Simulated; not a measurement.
```xyz
10

C     0.6770   -0.8447    0.2867
C    -0.5759   -1.1867    1.0738
O     0.4074   -0.7964   -1.0923
O    -1.5302   -0.1842    0.7587
H    -0.3930   -0.2562   -1.1768
H     1.0786    0.1198    0.6631
H     1.4482   -1.6134    0.4587
H    -0.9329   -2.1890    0.7669
H    -0.3509   -1.2174    2.1590
H    -2.4029   -0.4768    1.0463
```

Geometry: B3LYP-D3(BJ)/def2-SVP.

These are results of isolated molecule in a Gaussian basis; Kohn-Sham density functional theory, functional PBE0, not measurements.

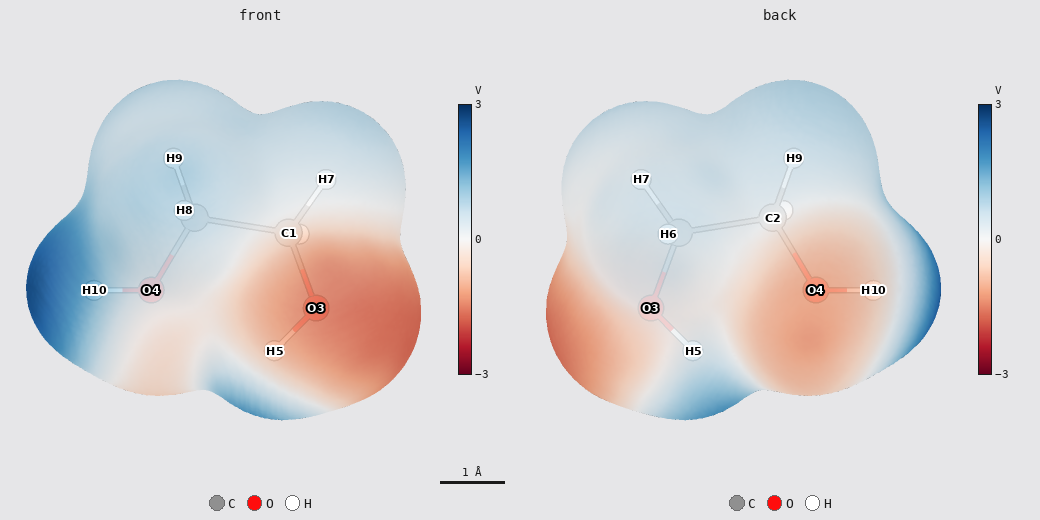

C2H6O2 (SMILES OCCO). The molecular electrostatic potential painted on the density surface at 0.002 e/bohr³, seen from the front and from behind; red is negative and blue positive.

> Which sites attract a positive test charge, and which a negative one?

A positive charge is drawn to the negative regions and a negative charge to the positive ones. The most negative region (about −1.7 V) lies over O3, the most positive (about +2.6 V) over H10. O3 is a likely acceptor of a hydrogen bond.

Timing: the run behind this (10 atoms in its input) took 1.8 s (wall time) on 2 threads of AMD EPYC 9R45 (Zen 5). The command was `dft run input.yaml --threads 2 --pin off --max-ram 4350MiB --events-out events.jsonl --progress --plain --runs-dir runs`. The host was shared, and the program was a development build.
